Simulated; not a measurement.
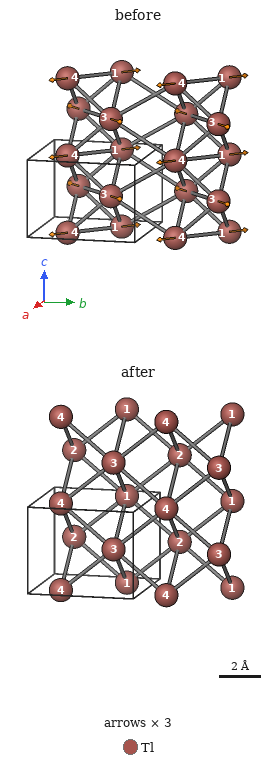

The structure of crystalline Tl (a generated structure, set up in P4_2/mcm) (coarse preliminary run) before (top) and after (bottom) a relaxation, at one scale. The orange arrows give the displacements (the part carried along by the change of the cell is left out), 3 times their true length.

The picture is a ball-and-stick view of the cell of the calculation, repeated 1 × 2 × 2 with one cell outlined, seen slightly off an axis.

All numbers below come from an electronic-structure code, DFT PBE, scalar-relativistic, plane waves, PAW. (plane-wave cutoff 420 eV; k-point mesh 4 × 4 × 4; occupations gaussian; smearing width 0.1 eV; no spin polarisation; cell and atoms relaxed; force threshold 0.04 eV/Å; at most 70 steps)

> What changed between the two?

Over 5 accepted moves (6 points after the start) the energy falls by 1.908 eV per cell of the calculation. The largest force component goes from 2.1 to 0.0026 eV/Å. Pressure: 11.00 GPa at the start and 0.04 GPa at the end. The SCF was repeated once at an unchanged geometry on a basis and grid sized afresh for the cell, which shifted the energy by 2.7 meV per cell of the calculation at most. The largest moves relative to the cell, 0.37 Å, are those of Tl1, Tl2, Tl3 and Tl4. Tl1 goes along [−1 1 0]. The drawn cell changes as follows: a = b 5.487 → 5.376 Å (−2.0 %), c 3.886 → 4.360 Å (+12.2 %); the volume changes by +7.7 %. Near-neighbour distances that change, for instance: Tl1–Tl4 3.121 → 3.797 Å, Tl1–Tl2 2.940 → 3.459 Å, Tl1–Tl2 (another image) 3.813 → 3.464 Å. Bond angles that change, for instance: Tl2–Tl1–Tl2 82.7° → 78.2°, Tl2–Tl1–Tl3 115.9° → 113.4°, Tl2–Tl1–Tl3 64.1° → 66.6°. The space group (tolerance 0.01 Å) goes from P4_2/mcm (No. 132) to I4/mmm (No. 139).

Limits of the set-up: the k-point mesh may be coarse for a cell with partly filled bands.

Timing: the PBE cell relaxation behind this (4 atoms in its input) took 44 s on one thread of Intel Xeon at 2.5 GHz (Skylake/Cascade Lake), with a peak memory of 0.4 GiB. Launch command: `dft run input.yaml --threads 1 --pin off --max-ram 2560MiB --backend cpu --events-out ev --progress --plain --runs-dir out`. The host was shared, so the time is rough. The program was a development build.
